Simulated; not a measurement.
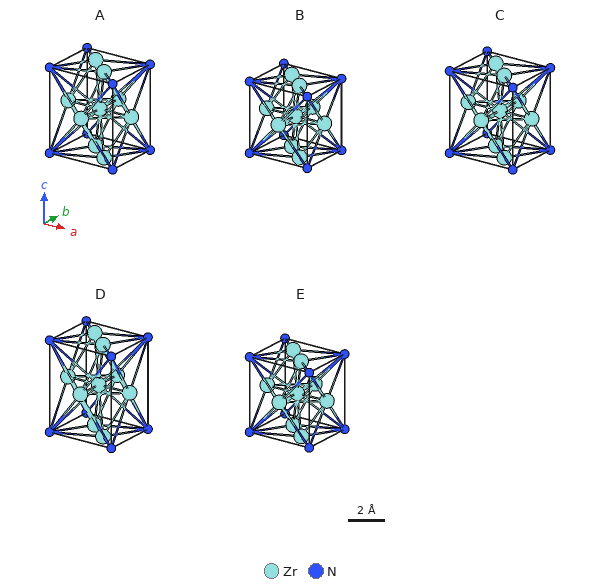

5 geometries from one relaxation of solid Zr5N (a generated structure, set up in P6/mmm) (coarse preliminary run), in shuffled order. Style: ball-and-stick. Shown: the cell of the calculation, slightly off an axis.

Computed with an electronic-structure code, DFT PBE, scalar-relativistic, plane waves, PAW. (plane-wave cutoff 420 eV; k-point mesh 6 × 6 × 4; occupations gaussian; smearing width 0.1 eV; no spin polarisation; cell and atoms relaxed; force threshold 0.04 eV/Å; at most 70 steps)

Put them in the order of the run, from the start to the converged end.

B, E, C, A, D. They are steps 0, 1, 3, 4, 10, at +939 meV per atom, +458 meV per atom, +66.7 meV per atom, +38.4 meV per atom relative to the last. The atoms keep their places relative to the cell (all moves are under 0.005 Å). The volume changes by +46.8 %, with a = b 5.209 → 5.575 Å (+7.0 %), c 4.110 → 5.269 Å (+28.2 %). Near-neighbour distances that change, for instance: Zr–Zr 2.546 → 3.087 Å, N–Zr 3.318 → 3.835 Å, N–Zr 3.007 → 3.219 Å, Zr–Zr 3.007 → 3.219 Å. Bond angles that change, for instance: Zr–Zr–Zr 107.6° → 117.2°, Zr–Zr–Zr 145.7° → 149.8°. The space group stays P6/mmm (No. 191). Over 8 accepted moves (10 points after the start) the energy falls by 939 meV per atom. All forces vanish by symmetry, so only the cell relaxes. Pressure: 50.12 GPa at the start and −0.16 GPa at the end. The SCF was repeated twice at an unchanged geometry on a basis and grid sized afresh for the cell, which shifted the energy by 28.8 meV per atom at most.

Limits of the set-up: the k-point mesh may be coarse for a cell with partly filled bands.

Run time: the PBE cell relaxation behind this (6 atoms in its input) took 61 s (wall time) on one thread of Intel Xeon Platinum 8375C (Ice Lake), with a peak memory of 0.5 GiB. Launch command: `dft run input.yaml --threads 1 --pin off --max-ram 2560MiB --backend cpu --events-out ev --progress --plain --runs-dir out`. The host was shared, and the program was a development build.
